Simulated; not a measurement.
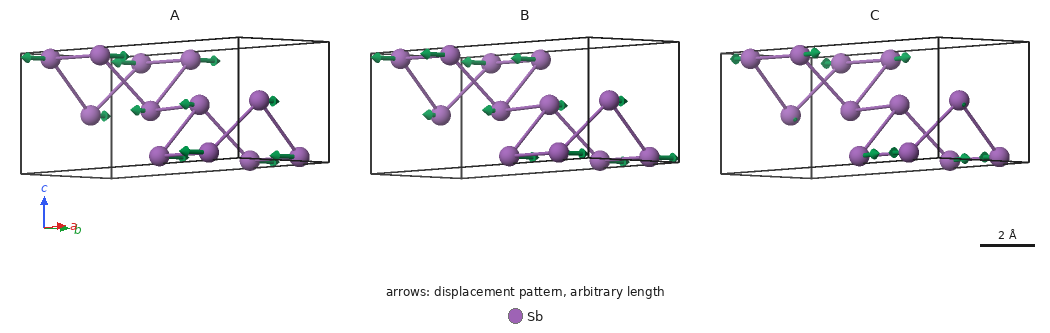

Modes of crystalline Sb (a generated structure), space group Pmma (No. 51), at the zone centre. The green arrows give the relative displacements of the atoms. The picture is a ball-and-stick view of the cell of the calculation, seen from a free direction.

Method: DFT PBE, scalar-relativistic, plane waves, PAW.

The frequencies depend somewhat on the k-mesh and the smearing.

Give the symmetry species and the selection rules of each.

A is A_u, silent by symmetry (neither infrared- nor Raman-active) (84 cm⁻¹). B is B₃g, Raman-active by symmetry (25 cm⁻¹). C is B₁u, infrared-active by symmetry (143 cm⁻¹). The crystal has a centre of inversion, so no mode is both. In a metal the free carriers screen the infrared response.

The PBE phonon run behind this took 10 min (wall time) on 4 threads of AMD EPYC 9R45 (Zen 5), with a peak memory of 4.6 GiB. The host was shared, and the program was a development build.
